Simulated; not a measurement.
System: ZrPbO3.

Input file:

```
crystal:
  lattice:
    - [4.1595312855, 0.0, 0.0]
    - [0.0, 4.1595312855, 0.0]
    - [0.0, 0.0, 4.1595312855]
  atoms:
    - { symbol: Pb, position: [0.0, 0.0, 0.0] }
    - { symbol: Zr, position: [0.5, 0.5, 0.5] }
    - { symbol: O, position: [0.5, 0.5, 0.0] }
    - { symbol: O, position: [0.5, 0.0, 0.5] }
    - { symbol: O, position: [0.0, 0.5, 0.5] }
kpoints:
  mp_grid: { grid: [4, 4, 4] }
hamiltonian:
  xc: r2scan
scf:
  occupations: { method: fixed }
  n_extra_bands: 5
output:
  forces: true
  stress: true
  eigenvalues: true
  write_density: true
  write_potential: true
  elf: true
  volumetric_format: npy
```

Run with:

```sh
dft run input.yaml --threads 4 --pin off --max-ram 4608MiB --backend cpu --events-out ev --progress --plain --runs-dir out
```

Below, planes, directions and counts refer to the conventional cell (a = 4.16 Å, b = 4.16 Å, c = 4.16 Å, α = 90.00°, β = 90.00°, γ = 90.00°).

Space group Pm-3m; started from the cubic perovskite prototype, which need not be the ambient phase.

Level of theory: DFT, r2SCAN, plane waves, PAW.

What will maps of the valence pseudo-density and electron localisation function show?

Answer. Zr–O (2.08 Å): ρ at the midpoint is about 0.7 e/Å³; the ELF peaks at about 0.85 in the valence shell of O, 0.6 Å from its nucleus, and drops to about 0.20 between the two atoms (no shared electron pair shows on this line).
Pb–O (2.94 Å): the density is about 0.14 e/Å³ at the midpoint; the ELF is about 0.10 at the midpoint: no localised pair shows between them.

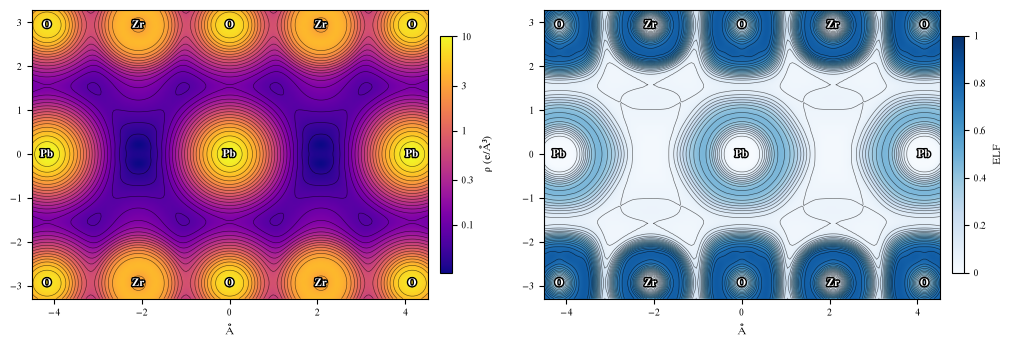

Computed valence pseudo-density and electron localisation function on the (011̄) plane of the conventional cell, in this order. 

The density is the valence pseudo-density of a PAW calculation; it isn't the true density close to the nuclei.

Time and hardware: the r2SCAN single point behind this (5 atoms in its input) took 2.5 s on 4 threads of Arm Neoverse N1, with a peak memory of 0.51 GiB. The host was shared, so the time is rough. The program was a development build.
